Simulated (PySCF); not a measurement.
```
atom    x (Å)    y (Å)    z (Å)
   C   0.5626  -1.9845  -0.1137
   C   0.7755  -0.6836   0.1077
   C  -0.3500   0.3160   0.2304
   C  -1.8634  -0.0975   0.1116
   O   0.1136   1.4183   0.3977
   H  -0.4167  -2.3019  -0.3666
   H   1.2106  -2.7635  -0.0757
   H   1.8150  -0.0943   0.0942
   H  -2.1767   0.9543   0.1501
   H  -2.1223  -0.5125   1.0560
   H  -2.1797  -0.7782  -0.6434
```

Geometry: GFN2-xTB, MD frame at 250 fs, 600 K.

Level of theory: PBE0/def2-SVPD, SCF density, gas phase (PySCF).

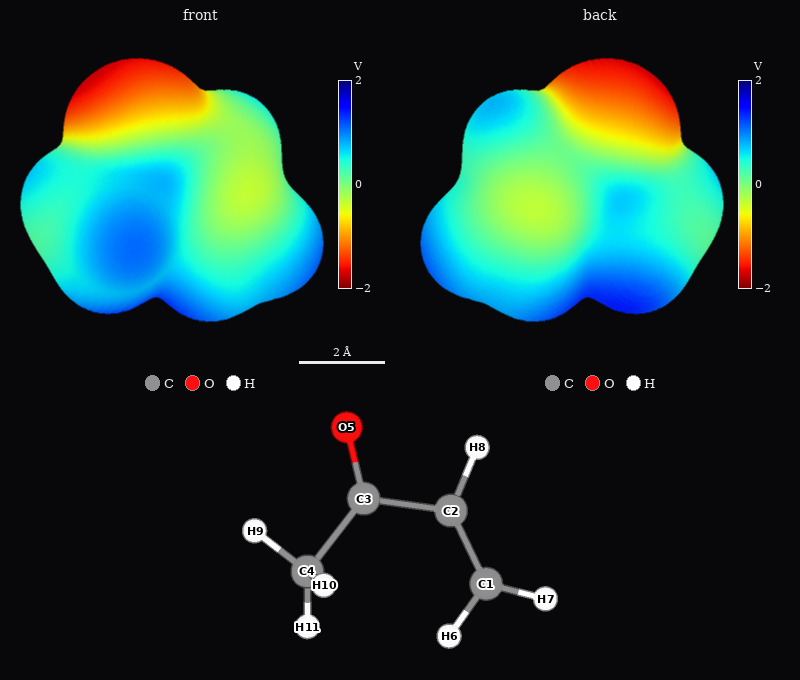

C₄H₆O (methyl vinyl ketone). The molecular electrostatic potential painted on the density surface at 0.002 e/bohr³, seen from the front and from behind; red is negative and blue positive. The bare structure is drawn below in the same view.

> Which sites attract a positive test charge, and which a negative one?

A positive charge is drawn to the negative regions and a negative charge to the positive ones. The most negative region (about −1.7 V) lies over O5, the most positive (about +1.4 V) over H11. O5 is a likely acceptor of a hydrogen bond.

> What dipole moment does the calculation give?

Its dipole moment is 3.14 D.

Cost: the TDDFT PBE0/def2-SVPD run behind this (11 atoms in its input) took 23 s (wall time) on one thread of Arm Neoverse N1, with a peak memory of 0.62 GiB. The host was shared, so the time is rough.
